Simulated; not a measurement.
# Geometry relaxation of SnO (part 1 of 2)

System: SnO (8 atoms in the cell).
Method: DFT, PBE, plane-wave PAW, default files, scalar-relativistic, frozen cores, no spin polarisation.

It belongs to a series of runs on one base structure; here: z stretched by +2 %, ions relaxed. Figures and captions count atoms from 1; the log counts them from 0 in places.

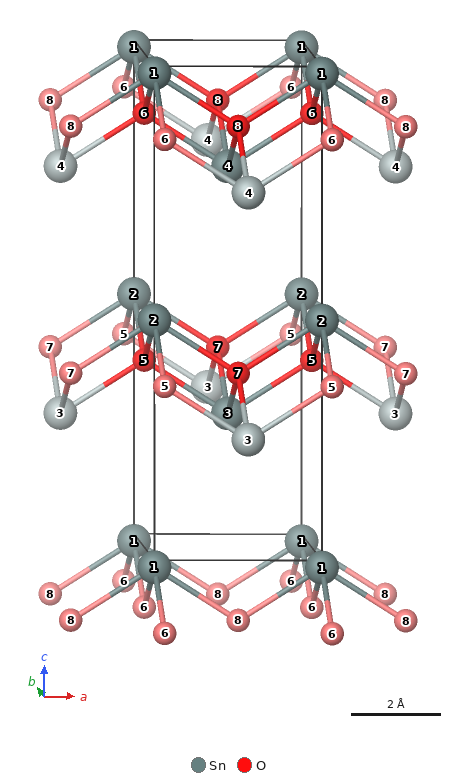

*The starting structure (ball-and-stick view of the cell of the calculation, seen at an oblique angle; neighbours outside the cell are drawn fainter; atoms are numbered from 1 in the order of the input).*

Near neighbours in the crystal (not all of them lie inside the picture): Sn has 4 O at 2.26 Å; O has 4 Sn at 2.26 Å.

## Summary

- outcome: converged
- space group (tolerance 0.01 Å): Cmme (67)
- electrons treated: 80
- free energy: −26366.0493 eV
- Fermi energy: 8.262 eV
- gap on the k-point mesh: 0.86 eV
- pressure: 1.93 GPa
- final volume: 162.20 Å³
- field gradient V_zz (10²¹ V/m²): Sn −17.66, Sn −17.66, Sn −17.66, Sn −17.66, O −5.17, O −5.17, O −5.17, O −5.17
- largest force (length of the vector) at the end, held atoms and coordinates included: 0.005 eV/Å
- final cell: a = 3.799 Å, b = 3.799 Å, c = 11.342 Å, α = 90.00°, β = 90.00°, γ = 97.68°
- hardware: 1 thread of Intel Xeon @ 2.50GHz (Skylake/Cascade Lake), 189 GiB of memory available, shared host
- wall time: 3.4 min
- peak memory: 0.6 GiB

## Remarks

The source structure is a doubtful database entry. The program warns: the field gradients leave out spin–orbit coupling; the SCF threshold is looser than advised for the printed stress.

## Input
```yaml
crystal:
  lattice:
    - [2.5, -2.86, 0.0]
    - [2.5, 2.86, 0.0]
    - [0.0, 0.0, 11.3424]
  atoms:
    - { symbol: Sn, position: [6.44613e-05, -6.44613e-05, -0.0141813991] }
    - { symbol: Sn, position: [-6.44613e-05, 6.44613e-05, 0.4858186009] }
    - { symbol: Sn, position: [0.4996782207, 0.5003217793, 0.2711709667] }
    - { symbol: Sn, position: [0.5003217793, 0.4996782207, 0.7711709667] }
    - { symbol: O, position: [0.9998128461, 0.5000024912, 0.3785052162] }
    - { symbol: O, position: [0.0001871539, 0.4999975088, 0.8785052162] }
    - { symbol: O, position: [0.4999975088, 0.0001871539, 0.3785052162] }
    - { symbol: O, position: [0.5000024912, 0.9998128461, 0.8785052162] }
kpoints:
  mp_grid: { grid: [8, 8, 3] }
scf:
  occupations: { method: fermi_dirac, width: 0.02 }
hamiltonian:
  xc: pbe
  pseudopotentials: { kind: paw, frozen_core: stored }
output:
  forces: true
  stress: true
  populations: true
  efg: { quadrupole_moments_barn: { Sn: -0.132, O: -0.02558 } }
  write_density: true
  write_potential: true
  elf: true
  volumetric_format: npy
relax:
  f_tol: 0.02
  max_steps: 60
```

Launched with:
```bash
dft run input.yaml --threads 1 --pin off --max-ram 3072MiB --backend cpu --events-out ev --progress --plain --runs-dir out
```

## Log
```
Warning: output.stress: scf.convergence.dr2_threshold = 1e-7 eV (the SCF's general default) is looser than the 8e-10 eV advised for a printed stress (1e-10 eV for each atom of the cell: 8). What an SCF threshold leaves in a stress goes as its square root, and in the free energy as the threshold itself, and one threshold admits the most on a small cell: of the crystals measured, under no hybrid functional and no lock of the moments, on runs that ended without the residual-converged pass, on stresses that held no estimate of that error, the worst erred by over 100 MPa in a component at 1e-7 eV an atom and by under 5 at 1e-10. Every solve of this run answers to scf.convergence.dr2_threshold, and the tensor of one is reported: a single SCF on the reported geometry and on this run's grids (its basis.xc_grid and basis.ecutrho_ratio typed), with scf.convergence.dr2_threshold at 8e-10 eV or tighter, prints it and tightens no other solve. Else set scf.convergence.dr2_threshold to 8e-10 eV or tighter. The threshold is an SCF's pass mark: one that does not reach it within its budget of iterations ends unconverged, or closes short of it on a stop that the run arms, and scf.convergence.dr2_threshold's page says what that costs each kind of run
Sn: output.efg is read without spin–orbit coupling, which moves field gradients at and beside such atoms by some per cent and up to a factor of two; PAW files take it under magnetization.noncollinear and magnetization.spin_orbit
Engine: dft, x86_64-unknown-linux-gnu
Pseudopotentials: kind: paw
Pseudopotential: Sn, paw, valence charge 14, recommended cutoff 420 eV (normal), Sn.paw
Pseudopotential: O, paw, valence charge 6, recommended cutoff 420 eV (normal), O.paw
Functional definition: PBE
  parameter kappa = 0.804
  parameter beta = 0.06672455060314922
  exchange = pbe_x(kappa = kappa, mu = beta*pi^2/3)
  correlation = pbe_c(beta = beta)
Crystal: 8 atoms, lattice volume = 162.196 Å³
Basis set: ecut = 420 eV, 3177 PW (Γ), exchange–correlation on 54×54×160 points (8 copies of the dense FFT grid, shifted against one another)
Bands: 48, of which v1, the nominal top of the filled ones, is band 40 counted from 1 (39 counted from 0)
Symmetry: 4 space group operations
Space group: Cmc21 (ITA 36), of the structure as read, at distance tolerance 5.5e-5 Å
k-points: 42 of 192 (time reversal used)
Non-local potential: Sn, projectors of the file, l = 0: 2, l = 1: 2, l = 2: 2, l = 3: 2
Non-local potential: O, projectors of the file, l = 0: 2, l = 1: 2, l = 2: 1
PAW form: soft (Blöchl's): semilocal exchange-correlation on the pseudo side does not see the compensation charge
PAW one-centre angular grid: Sn, 590 points (default); XC on 64 Gauss nodes
PAW one-centre angular grid: O, 110 points (default); XC on 64 Gauss nodes
Initial density: superposition of atomic densities (neutral atoms: chi_scale 0, normalization atom), corrected by the library's trained network
Initial wavefunctions: pseudopotential atomic-orbital guess
Functional: x = pbe(κ = 0.804, μ = 0.2195149727645171), c = pbe(β = 0.06672455060314922)
SCF iter   1: F=—  HF=-26366.027616 eV  |F-HF|=—  |Δ(HF+E_count)|=         —  Δρ=1.85e-3  dr2=5.68e-3  ethr=1.77e-3  ⟨swp⟩=6.4  Hψ=7818  notcnv=0
preconditioner: auto → Resta (q_TF=auto, 2.425 Å⁻¹)  ε∞=3.2  [insulator: Δε(μ)=0.737 eV  Ē_g=17.675 eV  σ=0.020 eV  W_gap=1.00  n_scr=42 (ndim 8)  ℏωp=26.1 eV  f_vac=0.067  D(μ)=0.00/eV (n_scr^D=0)  ε∞_Penn≈3.2]
SCF iter   2: F=—  HF=-26366.029578 eV  |F-HF|=—  |Δ(HF+E_count)|=   1.96e-3  Δρ=1.11e-3  dr2=2.23e-3  ethr=7.10e-6  ⟨swp⟩=2.0  Hψ=3429  notcnv=0  defer=131
SCF iter   3: F=—  HF=-26366.031138 eV  |F-HF|=—  |Δ(HF+E_count)|=   1.56e-3  Δρ=1.19e-3  dr2=2.30e-3  ethr=2.79e-6  ⟨swp⟩=2.0  Hψ=2957  notcnv=0  defer=131
SCF iter   4: F=—  HF=-26366.030769 eV  |F-HF|=—  |Δ(HF+E_count)|=   3.68e-4  Δρ=1.64e-4  dr2=5.02e-5  ethr=2.79e-6  ⟨swp⟩=2.0  Hψ=2541  notcnv=0  defer=131
iter 5 did not close the SCF: its close was put off for the readings that it lacked (scf_convergence_deferred on its scf_iter line)
SCF iter   5: F=-26366.030802 eV  HF=-26366.030803 eV  |F-HF|=4.65e-7  |Δ(HF+E_count)|=   3.35e-5  Δρ=7.40e-5  dr2=9.83e-6  ethr=6.27e-8  ⟨swp⟩=2.0  Hψ=3357  notcnv=0  defer=131
SCF iter   6: F=-26366.030807 eV  HF=-26366.030807 eV  |F-HF|=2.31e-7  |Δ(HF+E_count)|=   4.13e-6  Δρ=1.51e-5  dr2=4.48e-7  ethr=1.23e-8  ⟨swp⟩=8.5  Hψ=14881  notcnv=0
SCF 1 converged in 6 iterations: F = -26366.030807 eV  dr2 = 4.48e-7
  greatest PAW one-centre occupation: 0.993 electrons in one spin orbital (limit 2), on the Sn atom at site 1 (counted from 0), in its partial waves of l = 2
relax step   1: F+E_penalty+E_count = -26366.03080729 eV  Δ(F+E_penalty+E_count) = +0.000e0 eV  max|allowed force component| = 4.118e-1 eV/Å  Δτ_max = 0.0000 Å  (6 SCF iters, dr2 threshold 1.00e-5 eV, accepted)
Initial density: handed on by an earlier stage of this run
Initial wavefunctions: those handed on with the density
iter 1 solved again at ethr=2.03e-5 eV; its pass at ethr=3.10e-3 eV (dr2=1.62e-2 eV) is discarded
SCF iter   1: F=—  HF=-26366.041531 eV  |F-HF|=—  |Δ(HF+E_count)|=         —  Δρ=4.14e-3  dr2=1.63e-2  ethr=2.03e-5  ⟨swp⟩=1.9  Hψ=6818  notcnv=0  defer=139
preconditioner: auto → Resta (q_TF=auto, 2.425 Å⁻¹)  ε∞=3.1  [insulator: Δε(μ)=0.980 eV  Ē_g=17.875 eV  σ=0.020 eV  W_gap=1.00  n_scr=42 (ndim 8)  ℏωp=26.1 eV  f_vac=0.071  D(μ)=0.00/eV (n_scr^D=0)  ε∞_Penn≈3.1]
SCF iter   2: F=—  HF=-26366.037614 eV  |F-HF|=—  |Δ(HF+E_count)|=   3.92e-3  Δρ=1.78e-3  dr2=4.28e-3  ethr=2.03e-5  ⟨swp⟩=3.0  Hψ=3754  notcnv=0  defer=139
SCF iter   3: F=—  HF=-26366.036830 eV  |F-HF|=—  |Δ(HF+E_count)|=   7.84e-4  Δρ=1.05e-3  dr2=1.27e-3  ethr=5.35e-6  ⟨swp⟩=2.0  Hψ=2573  notcnv=0  defer=139
SCF iter   4: F=—  HF=-26366.036647 eV  |F-HF|=—  |Δ(HF+E_count)|=   1.83e-4  Δρ=1.81e-4  dr2=5.13e-5  ethr=1.59e-6  ⟨swp⟩=2.0  Hψ=2717  notcnv=0  defer=139
SCF iter   5: F=-26366.036671 eV  HF=-26366.036665 eV  |F-HF|=6.13e-6  |Δ(HF+E_count)|=   1.79e-5  Δρ=5.89e-5  dr2=5.11e-6  ethr=1.33e-8  ⟨swp⟩=10.9  Hψ=18049  notcnv=0
SCF 2 converged in 5 iterations: F = -26366.036671 eV  dr2 = 5.11e-6
relax step   2: F+E_penalty+E_count = -26366.03667103 eV  Δ(F+E_penalty+E_count) = -5.864e-3 eV  max|allowed force component| = 3.454e-1 eV/Å  Δτ_max = 0.0410 Å  (5 SCF iters, dr2 threshold 1.06e-5 eV, accepted)
SCF iter   1: F=—  HF=-26366.050286 eV  |F-HF|=—  |Δ(HF+E_count)|=         —  Δρ=1.85e-3  dr2=3.13e-3  ethr=4.01e-5  ⟨swp⟩=4.6  Hψ=4922  notcnv=0  defer=138
preconditioner: auto → Resta (q_TF=auto, 2.425 Å⁻¹)  ε∞=3.2  [insulator: Δε(μ)=0.856 eV  Ē_g=17.771 eV  σ=0.020 eV  W_gap=1.00  n_scr=42 (ndim 8)  ℏωp=26.1 eV  f_vac=0.066  D(μ)=0.00/eV (n_scr^D=0)  ε∞_Penn≈3.2]
SCF iter   2: F=—  HF=-26366.049539 eV  |F-HF|=—  |Δ(HF+E_count)|=   7.48e-4  Δρ=7.98e-4  dr2=8.30e-4  ethr=3.91e-6  ⟨swp⟩=3.0  Hψ=4150  notcnv=0  defer=138
SCF iter   3: F=—  HF=-26366.049383 eV  |F-HF|=—  |Δ(HF+E_count)|=   1.55e-4  Δρ=4.79e-4  dr2=2.52e-4  ethr=1.04e-6  ⟨swp⟩=2.0  Hψ=2488  notcnv=0  defer=138
SCF iter   4: F=—  HF=-26366.049342 eV  |F-HF|=—  |Δ(HF+E_count)|=   4.13e-5  Δρ=7.67e-5  dr2=9.46e-6  ethr=3.15e-7  ⟨swp⟩=2.0  Hψ=2718  notcnv=0  defer=138
SCF iter   5: F=-26366.049346 eV  HF=-26366.049345 eV  |F-HF|=9.71e-7  |Δ(HF+E_count)|=   2.75e-6  Δρ=2.47e-5  dr2=8.66e-7  ethr=9.32e-9  ⟨swp⟩=10.3  Hψ=15061  notcnv=0
SCF 3 converged in 5 iterations: F = -26366.049346 eV  dr2 = 8.66e-7
  Residual-converged pass: ⟨swp⟩=1.0  Hψ=2184  notcnv=0  max |occ|·‖R‖ = 7.1e-9 eV (tolerance 1.0e-8 eV)  dr2=8.66e-7  dr2_onsite=2.67e-8  max |Δocc| = 1.8e-19
  greatest PAW one-centre occupation: 0.993 electrons in one spin orbital (limit 2), on the Sn atom at site 0 (counted from 0), in its partial waves of l = 2
relax step   3: F+E_penalty+E_count = -26366.04934564 eV  Δ(F+E_penalty+E_count) = -1.267e-2 eV  max|allowed force component| = 4.972e-3 eV/Å  Δτ_max = 0.0182 Å  (5 SCF iters, dr2 threshold 7.46e-6 eV, accepted)
iter 1 solved again at ethr=1.08e-9 eV; its pass at ethr=3.10e-3 eV (dr2=8.65e-7 eV) is discarded
SCF iter   1: F=—  HF=-26366.049331 eV  |F-HF|=—  |Δ(HF+E_count)|=         —  Δρ=2.47e-5  dr2=8.65e-7  ethr=1.08e-9  ⟨swp⟩=1.0  Hψ=5066  notcnv=0  defer=138
preconditioner: auto → Resta (q_TF=auto, 2.425 Å⁻¹)  ε∞=3.2  [insulator: Δε(μ)=0.864 eV  Ē_g=17.783 eV  σ=0.020 eV  W_gap=1.00  n_scr=42 (ndim 8)  ℏωp=26.1 eV  f_vac=0.066  D(μ)=0.00/eV (n_scr^D=0)  ε∞_Penn≈3.2]
SCF iter   2: F=—  HF=-26366.049345 eV  |F-HF|=—  |Δ(HF+E_count)|=   1.40e-5  Δρ=1.55e-5  dr2=3.73e-7  ethr=1.08e-9  ⟨swp⟩=2.0  Hψ=2070  notcnv=0  defer=138
SCF iter   3: F=-26366.049346 eV  HF=-26366.049346 eV  |F-HF|=2.68e-8  |Δ(HF+E_count)|=   5.60e-7  Δρ=6.43e-6  dr2=5.76e-8  ethr=1.25e-10  ⟨swp⟩=7.0  Hψ=13418  notcnv=0
SCF 4 converged in 3 iterations: F = -26366.049346 eV  dr2 = 5.76e-8
relax step   4: F+E_penalty+E_count = -26366.04934578 eV  Δ(F+E_penalty+E_count) = -1.450e-7 eV  max|allowed force component| = 5.395e-3 eV/Å  Δτ_max = 0.0000 Å  (3 SCF iters, accepted)
```

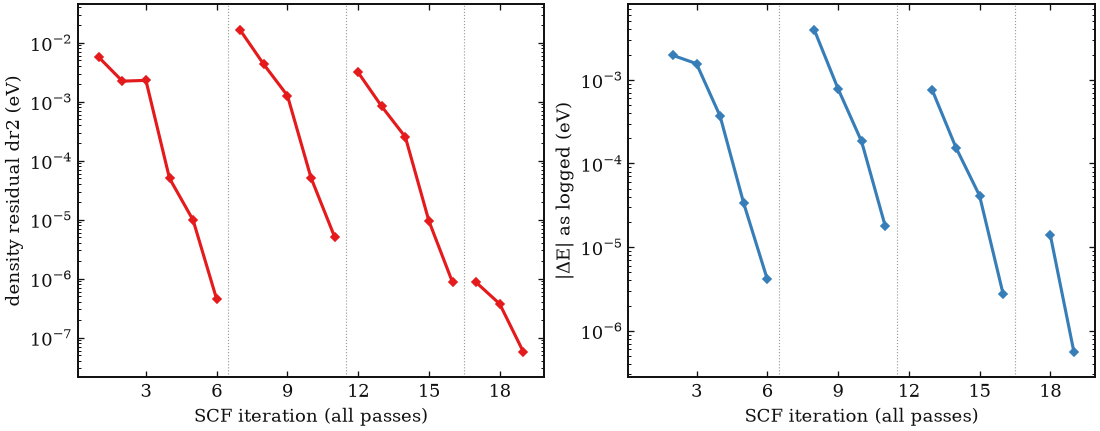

*Convergence of the self-consistent field: density residual dr2 and size of the energy change against the SCF iteration. The dotted lines part the SCF passes of the relaxation: geometry steps, rejected trials and re-solves on a re-selected basis.*

The passes take 6, 5, 5 and 3 iterations.

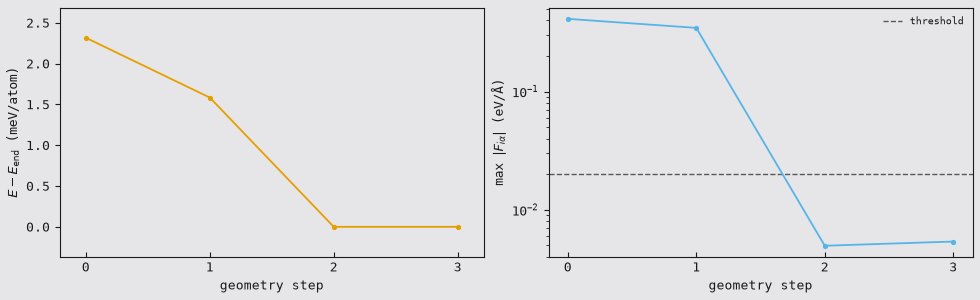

*Progress of the relaxation, step by step (the first geometry is step 0 here and step 1 in the log).*

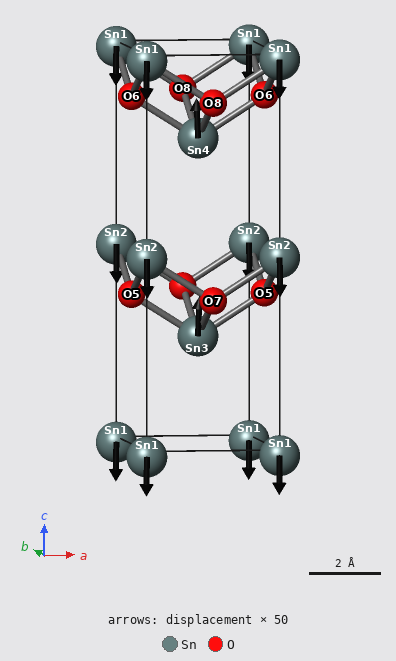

*The starting structure with the displacements as black arrows, magnified 50 times (ball-and-stick view of the cell of the calculation, seen slightly off an axis).*

The largest moves, 0.023 Å, are those of Sn1, Sn2, Sn3 and Sn4. By element the largest moves are Sn 0.023 Å, O 0.001 Å. The cell stays as it was. Among the contacts that change: Sn1–O6 2.256 → 2.244 Å. The space group stays Cmme (No. 67). Over 3 geometry steps the energy falls by 2.3 meV per atom. Largest force component: 0.41 eV/Å at the start, 0.0054 eV/Å at the end. (Atoms are counted from 1 in the order of the input.)

```
NSCF: frozen V_eff on 42 k-points
the band table was solved once a step of the walk had ended and its energy, with any forces and stress, was formed, with the checks that follow a solve (9122 applications of the Hamiltonian). They found nothing against the state; the energy, forces and stress were not computed again (output.eigenvalues in the input reference)
SCF converged after 3 iterations
Free energy (F): -26366.049346 eV
Harris-Foulkes:  -26366.049346 eV  (|F-HF|=2.68e-8)
Internal energy: -26366.049346 eV  (E = F + TS)
E sigma→0 (E₀):  -26366.049346 eV
Fermi energy:    8.262354 eV
--- Per-component energies (eV) ---
  E_band       = -508.017942
  E_kinetic    = 1446.131862
  E_local      = -6712.386332  (includes V_loc(G=0)·N_el)
  E_nonlocal   = 63.839773
  E_hartree    = 3507.764499
  E_xc         = -1825.283940
  E_vxc        = -760.085098  (∫ρ·V_xc dr)
  E_paw        = -17176.098738  (= ΣΔE_a)
  E_vpaw       = -1561.067173  (= ΣTr[D̂ρ^β])
  E_aug_tail   = 0.009577  (compensation charges beyond the density's cutoff)
  E_ewald      = -5670.026046
  E_smearing   = -0.000000  (= −TS)
  E_closure    = -0.000000  (closes the sum)
  Σ components = -26366.049346   (vs F -26366.049346, Δ=0.00e0)
--- Forces (eV/Å), atoms counted from 1 ---
  atom   1  Sn     0.00000000    -0.00000383     0.00539531
  atom   2  Sn     0.00000000     0.00000383     0.00539531
  atom   3  Sn    -0.00000000    -0.00247812    -0.00485139
  atom   4  Sn    -0.00000000     0.00247812    -0.00485139
  atom   5  O      0.00048485     0.00122623    -0.00027204
  atom   6  O     -0.00048485    -0.00122623    -0.00027204
  atom   7  O     -0.00048485     0.00122623    -0.00027204
  atom   8  O      0.00048485    -0.00122623    -0.00027204
  max |Σ_I F_I| component: 3.27e-7 eV/Å
--- Stress (GPa, compression-positive) ---
       12.613644       0.000000      -0.000000
        0.000000      -6.153763       0.000000
       -0.000000       0.000000      -0.683669
  P = ⅓ Tr σ = 1.9254 GPa (19.254 kbar)
--- PAW observables at the nuclei: V_zz in 10²¹ V/m², potentials from the cell's mean, atoms counted from 1 ---
  atom   1  Sn V_zz =   -17.661183   η = 0.2635   by run symmetry: allowed   C_q = +56.3700 MHz
            electrostatic potential = -8170.948878 V   contact ρ = none
  atom   2  Sn V_zz =   -17.661183   η = 0.2635   by run symmetry: allowed   C_q = +56.3700 MHz
            electrostatic potential = -8170.948878 V   contact ρ = none
  atom   3  Sn V_zz =   -17.661206   η = 0.2635   by run symmetry: allowed   C_q = +56.3701 MHz
            electrostatic potential = -8170.948721 V   contact ρ = none
  atom   4  Sn V_zz =   -17.661206   η = 0.2635   by run symmetry: allowed   C_q = +56.3701 MHz
            electrostatic potential = -8170.948721 V   contact ρ = none
  atom   5  O  V_zz =    -5.167149   η = 0.4110   by run symmetry: allowed   C_q = +3.1960 MHz
            electrostatic potential = -623.709139 V   contact ρ = none
  atom   6  O  V_zz =    -5.167149   η = 0.4110   by run symmetry: allowed   C_q = +3.1960 MHz
            electrostatic potential = -623.709139 V   contact ρ = none
  atom   7  O  V_zz =    -5.167149   η = 0.4110   by run symmetry: allowed   C_q = +3.1960 MHz
            electrostatic potential = -623.709139 V   contact ρ = none
  atom   8  O  V_zz =    -5.167149   η = 0.4110   by run symmetry: allowed   C_q = +3.1960 MHz
            electrostatic potential = -623.709139 V   contact ρ = none
--- Band table (eV; the first three rows and the last of 42) ---
```
